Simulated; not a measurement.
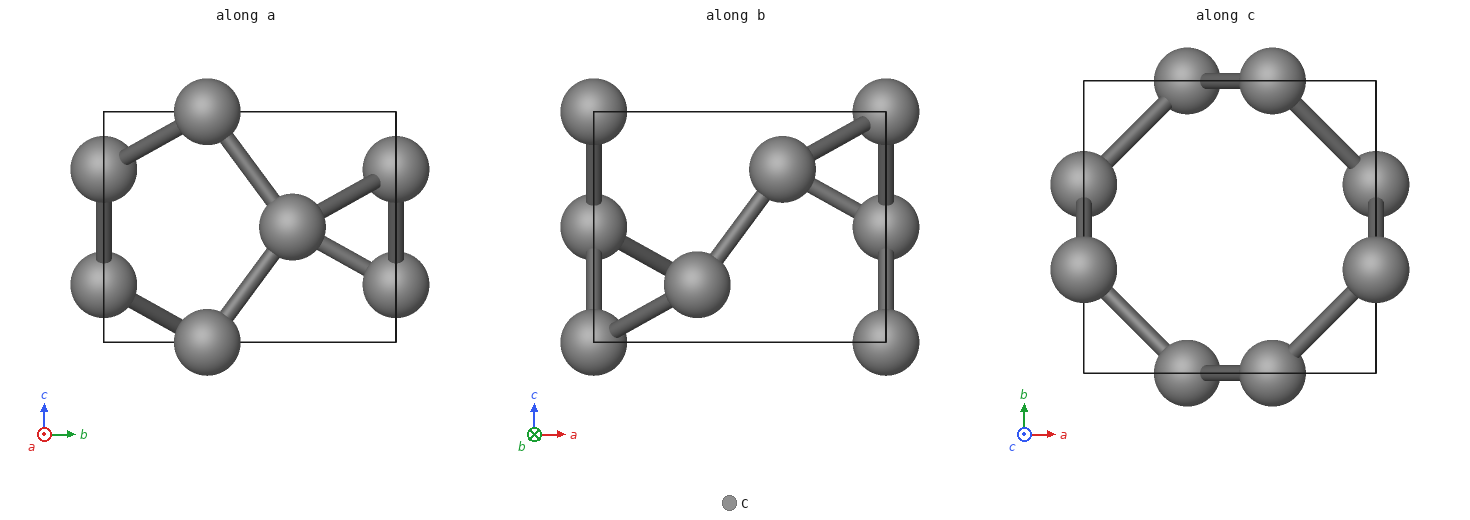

This ball-and-stick model is shown along the a axis, along the b axis and along the c axis. The frame is the conventional unit cell; atoms at its boundary are shown with their periodic copies.

Lattice parameters: a = 3.106 Å, b = 3.106 Å, c = 2.452 Å, α = 90.00°, β = 90.00°, γ = 90.00°.

> Reconstruct the structure as a table of Wyckoff sites, with free fractional coordinates to two decimals.

Space group P4_322 (No. 95).
```
atom  site     x     y     z
   C    4a  0.35  0.00  0.25
```

The structure was taken from a structure type filled with this element by a generator (whether the element takes this form wasn't checked). Earlier steps of the study may have refined or changed the cell and positions. It was run through an electronic-structure code as a DFT input.

Time and hardware: the PBE single point behind this (4 atoms in its input) took 63 s of wall time on one thread of Arm Neoverse V1, with a peak memory of 0.33 GiB. The host was shared, so the time is rough. The program was a development build.
